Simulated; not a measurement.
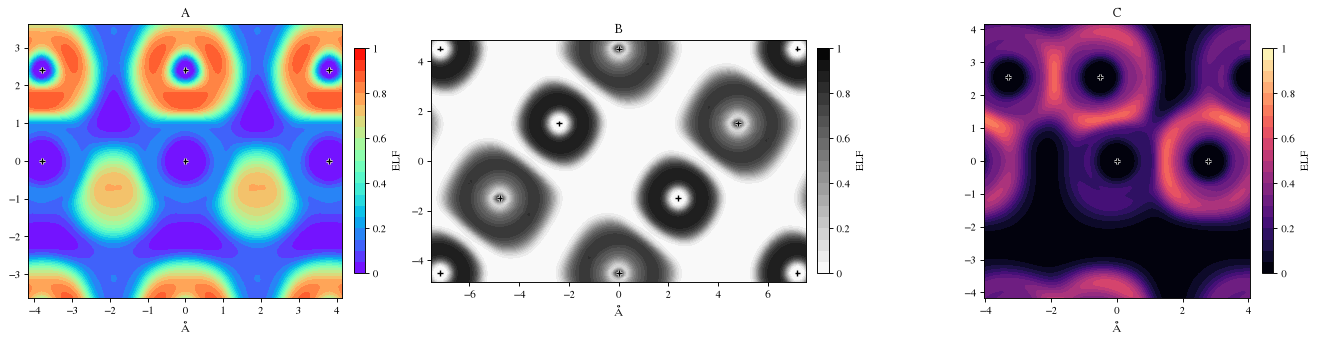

The electron localisation function of 3 systems, each on a plane through atoms (crosses mark nuclei in the plane).

Method: DFT, r2SCAN, plane waves, PAW.

System 1: CsI, the (110) plane of the conventional cell. Space group R-3m; started from the rocksalt prototype, which need not be the ambient phase; changed on purpose from its base cell (epitaxial 111 strain -5.3%).

```yaml
crystal:
  lattice:
    - [3.68648, 0.00000, -3.68648]
    - [-3.68648, 3.68648, 0.00000]
    - [8.29560, 8.29560, 8.29560]
  atoms:
    - { symbol: Cs, position: [0.00000, 0.00000, 0.00000] }
    - { symbol: Cs, position: [0.66667, 0.33333, 0.33333] }
    - { symbol: Cs, position: [0.33333, 0.66667, 0.66667] }
    - { symbol: I, position: [0.33333, 0.66667, 0.16667] }
    - { symbol: I, position: [0.00000, 0.00000, 0.50000] }
    - { symbol: I, position: [0.66667, 0.33333, 0.83333] }
```

System 2: ZnS, the (010) plane of the conventional cell. Space group P6₃mc; started from the wurtzite prototype, which need not be the ambient phase; changed on purpose from its base cell (uniaxial z strain +5.0%); computed pressure about −3 GPa in this cell.

```
CELL_PARAMETERS angstrom
3.80545 0.00000 0.00000
-1.90273 3.29562 0.00000
0.00000 0.00000 6.55619
ATOMIC_POSITIONS crystal
Zn 0.33333 0.66667 0.00342
Zn 0.66667 0.33333 0.50342
S 0.33333 0.66667 0.37158
S 0.66667 0.33333 0.87158
```

System 3: ZnSnSb2, the (110) plane of the conventional cell. Space group P3m1; started from the II-IV-V2 ordering on wurtzite lattice prototype, which need not be the ambient phase; changed on purpose from its base cell (epitaxial xy strain -1.0%).

Match each panel to its system.

Answer. Panel A is system 2, ZnS: the plane holds Zn and S. Zn–S (2.41 Å): the ELF peaks at about 0.90 in the valence shell of S, 0.9 Å from its nucleus, and is about 0.55 at the midpoint. Panel B is system 1, CsI: the plane holds Cs and I. Cs–I (3.85 Å): the ELF peaks at about 0.80 in the valence shell of I, 1.3 Å from its nucleus, and drops to about 0.05 between the two atoms; a largely ionic contact. Panel C is system 3, ZnSnSb2: the plane holds Zn, Sn and Sb. Zn–Sb (2.59 Å): the ELF peaks at about 0.65 between the atoms.

Cost: 3 timed runs behind this (r2SCAN single point; inputs of 2 to 4 atoms) took 7 to 25 s of wall time each, on 2 to 4 threads (processor not recorded). Launch command of the longest: `dft run input.yaml --threads 2 --pin off --max-ram 2211MiB --backend cpu --events-out ev --progress --plain --runs-dir out`. The program was a development build.
